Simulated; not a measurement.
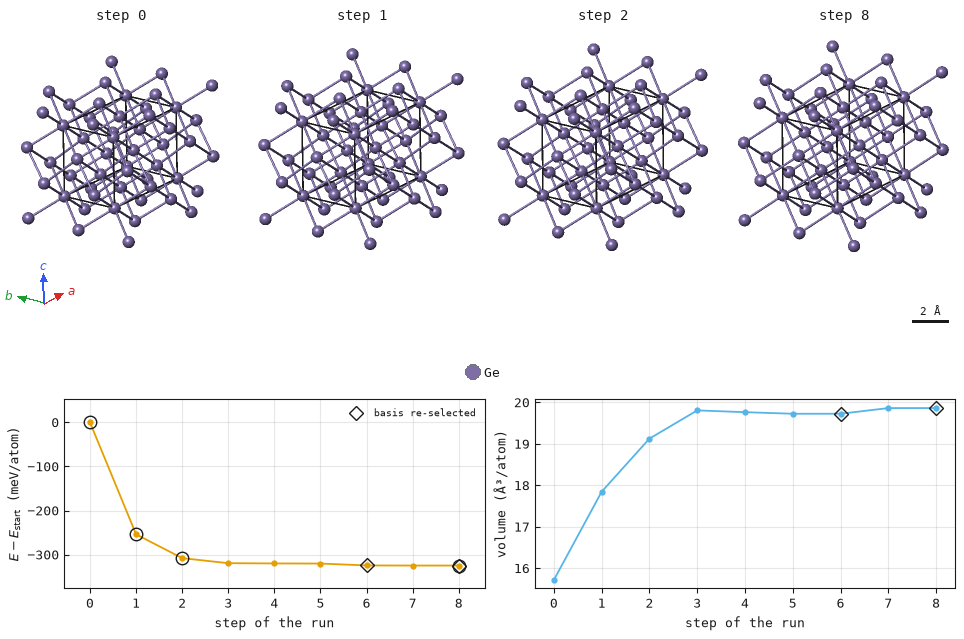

Frames of a relaxation of crystalline Ge (a generated structure, set up in C2/m) (coarse preliminary run), marked on the history of the run. The picture is a ball-and-stick view of the conventional cell (2 times the calculation's cell), seen from a free direction. Lengths and directions refer to the drawn axes.

Method: DFT PBE, scalar-relativistic, plane waves, PAW. Settings: plane-wave cutoff 420 eV; k-point mesh 6 × 6 × 4; occupations gaussian; smearing width 0.1 eV; no spin polarisation; cell and atoms relaxed; force threshold 0.04 eV/Å; at most 70 steps.

What happens along the run?

Over 6 accepted moves (8 points after the start) the energy falls by 325 meV per atom. The largest force component goes from 0.64 to 0.0015 eV/Å. The pressure goes from 29.05 to −0.03 GPa. At 2 points the geometry stayed and the basis and grid were re-selected for the new cell (energy shift of 4.3 meV per atom at most each time). The largest moves relative to the cell, 0.13 Å, are those of Ge atoms. The drawn cell changes as follows: a 6.216 → 6.632 Å (+6.7 %), b 3.502 → 3.812 Å (+8.9 %), c 4.335 → 4.714 Å (+8.8 %), β 91.7° → 90.0°; the volume changes by +26.4 %. Some distances before and after: Ge–Ge 2.436 → 2.712 Å, Ge–Ge 2.477 → 2.706 Å, Ge–Ge 2.498 → 2.706 Å, Ge–Ge 2.810 → 2.713 Å. Bond angles that change, for instance: Ge–Ge–Ge 171.4° → 180.0°, Ge–Ge–Ge 84.2° → 89.8°, Ge–Ge–Ge 95.5° → 90.2°. The space group, which depends on the tolerance, stays C2/m (No. 12). The run took 60 s on 1 thread of AMD EPYC (Zen 3), on a shared host, peak memory 0.38 GiB. Energy changes below include the shifts from bases selected anew. From step 0 to 1: Ge atoms move most (0.02 Å), volume +13.5 %, energy −254 meV per atom. From step 1 to 2: Ge atoms move most (0.03 Å), volume +7.2 %, energy −54.0 meV per atom. From step 2 to 8: Ge atoms move most (0.09 Å), volume +3.9 %, energy −16.8 meV per atom.

```tsv
step	E − E(0), meV/atom	largest force component, eV/Å	pressure, GPa	volume, Å³/atom	note
0	0.00	0.6441	29.05	15.721	
1	-253.81	0.2480	9.81	17.847	
2	-307.78	0.1446	2.81	19.128	
3	-319.22	0.0063	-0.34	19.809	
4	-319.79	0.0068	-0.15	19.766	
5	-320.05	0.0031	-0.01	19.728	
6	-324.32	0.0031	0.47	19.728	same geometry, new basis
7	-324.58	0.0015	-0.03	19.865	
8	-324.60	0.0015	-0.03	19.865	same geometry, new basis
```
